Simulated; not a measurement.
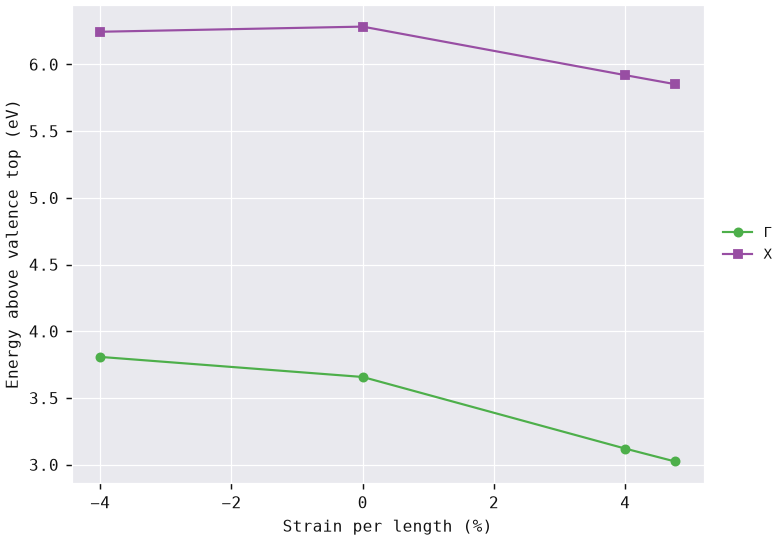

Lowest conduction level at each named k point, counted from the valence-band top at Γ. The names follow the standardised cell of this lattice; in reduced coordinates of the cell that was run, X is (−0.5, −0.5, 0).

System: zincblende MgO, space group F-43m, 2 atoms in the primitive cell, relaxed with r2SCAN; unstrained, cubic a = 4.564 Å. The cell is strained biaxially in the (111) plane; the length along [111] and the atoms are relaxed again with r2SCAN. Points keep the names and reduced coordinates of the unstrained primitive cell. PBE, built-in PAW set, no spin polarisation, no spin-orbit coupling, 10×10×10 k mesh, 420 eV cutoff.

How does each level move from −4 % to +4.76 %?

Γ falls by 0.79 eV and X goes from 6.24 through a maximum of 6.28 eV near 0 % to 5.85 eV.

Which of these conduction levels is lowest, and does that change?

The lowest is the one at Γ, over the whole range, so among these points the gap stays direct.

The values:
| strain | Γ (eV) | X (eV) |
| --- | --- | --- |
| −4 % | 3.81 | 6.24 |
| 0 % | 3.66 | 6.28 |
| +4 % | 3.12 | 5.92 |
| +4.76 % | 3.02 | 5.85 |

The strain splits the threefold valence top at Γ, and levels count from its highest part. LDA, GGA and most meta-GGA functionals understate gaps. The usual form of MgO is rocksalt.

Cost: 4 timed runs behind this (PBE single point; inputs of 2 atoms) took 1.9 to 5.4 s of wall time each, on 2 to 4 threads (processor not recorded). Launch command of the longest: `dft run input.yaml --threads 4 --pin off --max-ram 3686MiB --backend cpu --events-out ev --progress --plain --runs-dir out`. The program was a development build.
